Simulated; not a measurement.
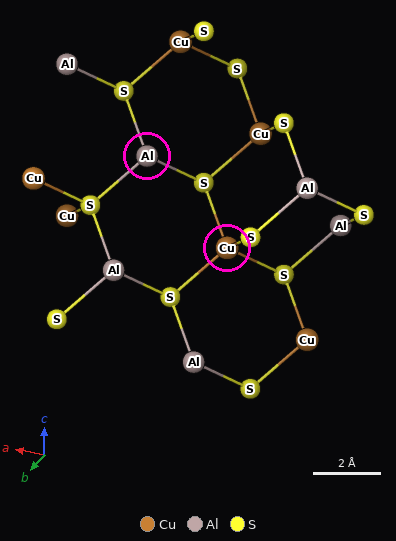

Perfect AlCuS2. The picture is a ball-and-stick view of the atoms within 6.0 Å of one point, in a slice 4.2 Å thick across the line of sight, seen from a free direction.

Method: DFT, PBEsol, PAW, plane waves. Set-up: plane-wave cutoff 420 eV; k-point mesh 1 × 1 × 1; mesh shifted by (0.25, 0.25, 0.25); no spin polarisation. Fermi-Dirac smearing of 0.01 eV. The axes drawn are those of the host's conventional cell.

An aluminium atom is replaced by copper and a copper atom is replaced by aluminium, the two sites 3.7 Å apart at the ringed places, in charge state 0. The supercell has 64 sites, and the atoms are relaxed at the host's cell.

> How do the neighbours respond?

In the host the Al atom has 4 S at 2.27 Å; the Cu atom ends with 4 S at 2.24 to 2.29 Å. In the host the Cu atom has 4 S at 2.27 Å; the Al atom ends with 4 S at 2.23 to 2.31 Å. Of the host's atoms, an aluminium atom moves furthest from its site, by 0.17 Å. The Cu atom itself moves about 0.05 Å from where it was put, the exact value depending on how a shift of the host is counted. The Al atom itself moves about 0.07 Å from where it was put, the exact value depending on how a shift of the host is counted.

The relaxed defect, seen from the same direction:

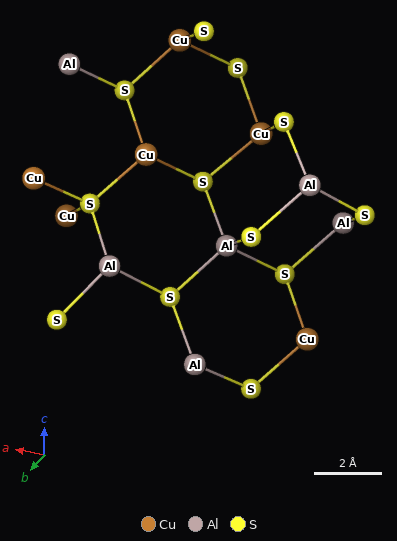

The PBEsol relaxation behind this (64 atoms in its input) took 8.5 s of wall time on one NVIDIA GB300 GPU, with 8 threads of Arm Neoverse V2. The command was `dft run in.yaml --threads 8 --pin off --max-ram 118750MiB --runs-dir r --events-out ev --progress --plain --backend cuda --devices 0,`. The machine was shared, and the program was a development build.
